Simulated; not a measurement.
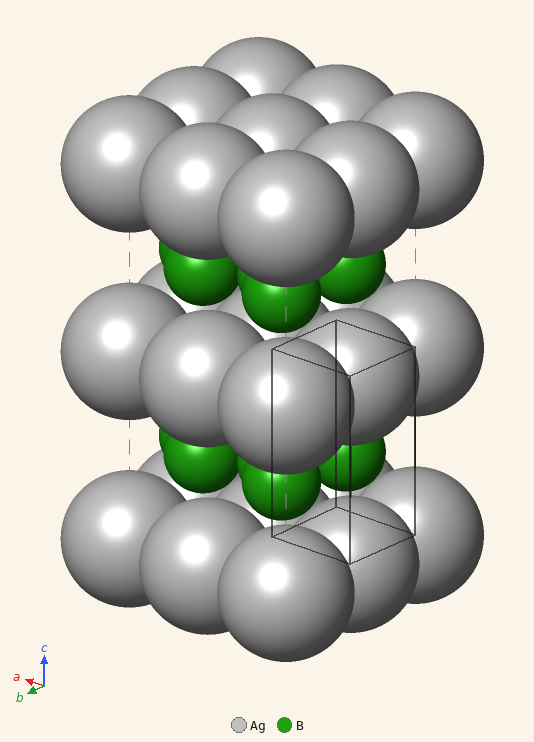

The figure gives a space-filling picture of the atoms, viewed from a general direction. One conventional unit cell is drawn solid; the view covers 2×2×2 cells. Cell: a = 3.021 Å, b = 3.021 Å, c = 4.063 Å, α = 90.00°, β = 90.00°, γ = 120.00°.

- Its composition is AgB2.
- Space group: P6/mmm (No. 191). Lattice: primitive hexagonal.
- In terms of structure types, this is AlB₂ type.
- Cell content: 1 Ag, 2 B, that is 1 formula unit.
- Ag is surrounded by twelve B at about 2.7 Å. B is coordinated by six Ag and three B (about 2.7 Å to Ag, 1.7 Å to B). Some metal-metal contacts may not be counted.

The cell started as a structure based on an entry of the Crystallography Open Database. Cell shown after relaxation with DFT PBE, scalar-relativistic, plane waves, PAW.

The PBE cell relaxation behind this (3 atoms in its input) took 27 s (wall time) on one thread of Arm Neoverse V2, with a peak memory of 0.41 GiB. The host was shared, and the program was a development build.
